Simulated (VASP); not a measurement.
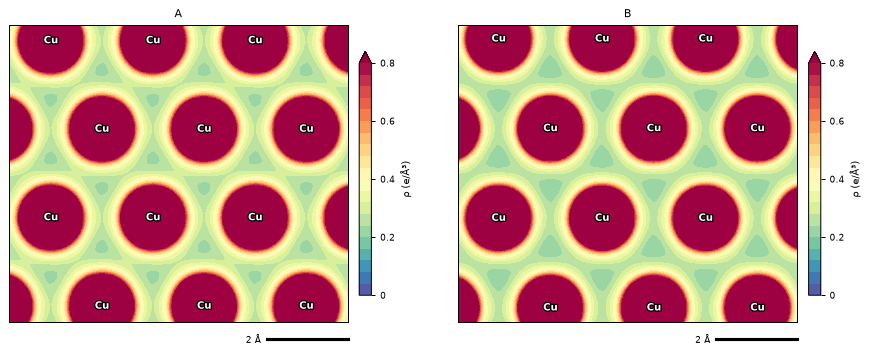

Cu. The valence electron density of two cells that differ in size, on the (001) plane of each (indices in the axes of the calculation cell), at one length scale and on one colour scale; one has 11.3 and the other 11.8 Å³ an atom.

These are results of Kohn-Sham DFT of a periodic cell, PBEsol, VASP PAW PBE potentials, recommended in VASP, not measurements.

In a PAW calculation such maps are meaningful between the atoms, not at the nuclei.

The larger cell:

```
Cu
1.0
     2.55345    0.00000    0.00000
    -1.27672    2.21135    0.00000
     0.00000    0.00000    8.34152
Cu
4
Direct
  0.00000 0.00000 0.00000
  0.00000 0.00000 0.50000
  0.33333 0.66667 0.25000
  0.66667 0.33333 0.75000
```

The smaller cell: a = 2.520 Å, b = 2.520 Å, c = 8.233 Å, α = 90.00°, β = 90.00°, γ = 120.00°.

Q: Which is the denser cell? Describe the effect of the change.

A: Panel A is the smaller cell, by 4 % in volume. From the larger cell to the smaller, the shortest Cu–Cu contact goes from 2.55 to 2.52 Å, and the density at its midpoint from 0.26 to 0.28 e/Å³; the pressure goes from −5 to 0.8 GPa.

Cost: of two timed runs behind this (PBEsol single point; inputs of 4 atoms), the shorter needed 66 s of wall time and the longer 83 s, on one MPI rank of Intel Xeon Platinum 8488C (Sapphire Rapids). Launch command: `mpirun -np 1 vasp_std > vasp.out`. The hosts were shared with other jobs.
